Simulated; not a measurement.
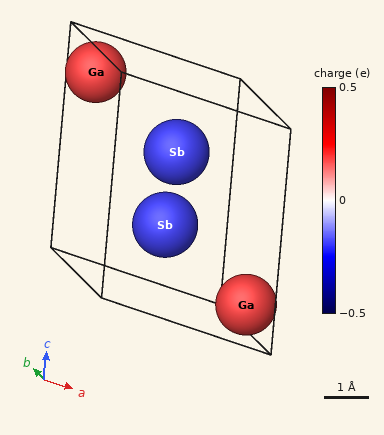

The structure above is drawn in spheres-only style and viewed slightly off an axis. The parallelepiped is the cell (the run's own, in a reduced setting). The atoms of this GaSb cell are coloured by their Bader charge.

Level of theory and settings: unnamed code, DFT PBE, scalar-relativistic, plane waves, PAW, a kinetic-energy cutoff of 420 eV, k-points about 0.14 Å⁻¹ apart, Gaussian smearing of 0.1 eV, no spin polarisation.

Which way does the charge move?

Most positive: Ga; most negative: Sb. Charges: about Ga +0.2 e; Sb -0.2 e. Little charge moves, as in a metallic or covalent solid.

The starting point was a structure type filled with these elements by a generator (whether the compound takes this form wasn't checked). Earlier steps of the study may have refined or changed the cell and positions. A calculation with the program used it as input.

Timing: the PBE single point behind this (4 atoms in its input) took 3.5 min on one thread of Arm Neoverse V1, with a peak memory of 1.5 GiB. The host was shared with other jobs. The program was a development build.
